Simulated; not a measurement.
K3NaSe2O8

```cif
data_structure
_symmetry_space_group_name_H-M 'P 1'
_symmetry_Int_Tables_number 1
_cell_length_a 5.7434
_cell_length_b 5.7434
_cell_length_c 7.3905
_cell_angle_alpha 90.000
_cell_angle_beta 90.000
_cell_angle_gamma 120.000
_cell_volume 211.13
loop_
_atom_site_label
_atom_site_type_symbol
_atom_site_fract_x
_atom_site_fract_y
_atom_site_fract_z
_atom_site_occupancy
K1 K 0.00000 0.00000 0.00000 1
Na1 Na 0.00000 0.00000 0.50000 1
K2 K 0.33333 0.66667 0.65786 1
K3 K 0.66667 0.33333 0.34214 1
Se1 Se 0.33333 0.66667 0.21762 1
Se2 Se 0.66667 0.33333 0.78238 1
O1 O 0.33333 0.66667 0.99660 1
O2 O 0.66667 0.33333 0.00340 1
O3 O 0.17803 0.35606 0.29964 1
O4 O 0.64394 0.82197 0.29964 1
O5 O 0.17803 0.82197 0.29964 1
O6 O 0.82197 0.64394 0.70036 1
O7 O 0.82197 0.17803 0.70036 1
O8 O 0.35606 0.17803 0.70036 1
```

Space group P-3m1; built by placing these elements on a known structure type.

Computed with an electronic-structure code, DFT, PAW plane waves, PBEsol.

In a PAW calculation such maps are meaningful between the atoms, not at the nuclei.

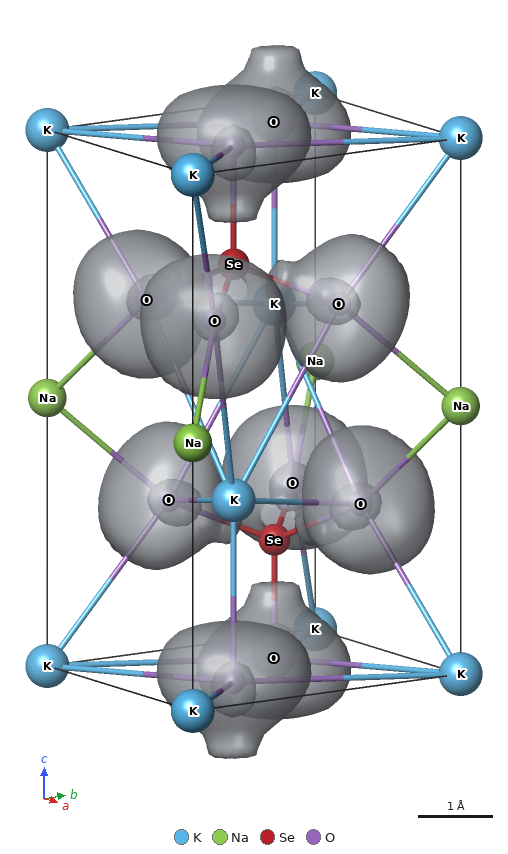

Figure 1. Isosurface of the electron localisation function at 0.65 (grey), seen slightly off an axis. Only the valence region is drawn (cores and ρ < 0.01 e/Å³ removed). Sticks mark near contacts.

Q: Identify the bonds, lone pairs and shells in this picture.

A: The surface consists of eight regions on O in which the atom's valence shell and bonds are merged, counted in one cell of 14 atoms. Any copies at cell faces, edges or corners count once.


Se–O (1.63 Å): the ELF peaks at about 0.75 between the atoms. Na–O (2.31 Å): the ELF peaks at about 0.80 in the valence shell of O, 0.6 Å from its nucleus, and is about 0.05 at the midpoint (a closed-shell, largely ionic contact).

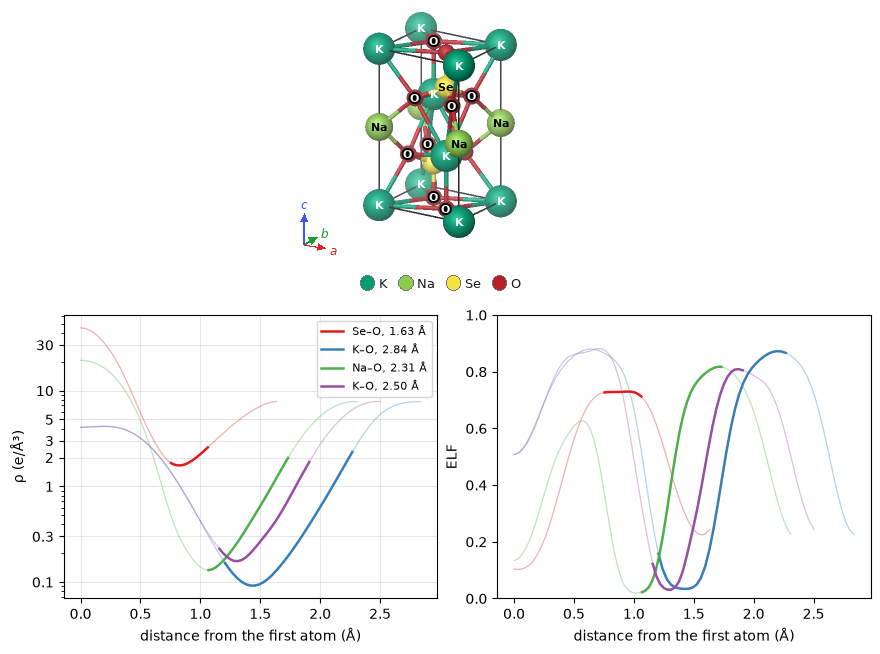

Figure 2. Valence charge density (pseudo) and ELF along straight lines between neighbouring atoms. Thin, pale parts lie inside the atomic spheres. The structure is drawn too.

Q: What can be read from the curves?

A: Se–O (1.63 Å): the density is about 1.7 e/Å³ at the midpoint; the ELF peaks at about 0.75 between the atoms.
K–O (2.84 Å): ρ at the midpoint is about 0.09 e/Å³; the ELF is about 0.05 at the midpoint; an ionic contact with no shared pair.
Na–O (2.31 Å): the density is about 0.15 e/Å³ at the midpoint; the ELF peaks at about 0.80 in the valence shell of O, 0.6 Å from its nucleus, and is about 0.05 at the midpoint: an ionic contact with no shared pair.
K–O (2.50 Å): ρ at the midpoint is about 0.17 e/Å³; the ELF is about 0.05 at the midpoint; a largely ionic contact.

Q: Does the calculation make it a metal, or give it a gap?

A: It is gapped, with a Kohn–Sham gap of 3.9 eV on the k-point mesh, an upper bound to the gap of this method.

The run behind this (14 atoms in its input) took 93 s of wall time on 2 threads of Intel Xeon Platinum 8488C (Sapphire Rapids), with a peak memory of 0.77 GiB. Command: `dft run input.yaml --threads 2 --pin off --max-ram 2560MiB --backend cpu --events-out ev --progress --plain --runs-dir out`. The host was shared, and the program was a development build.
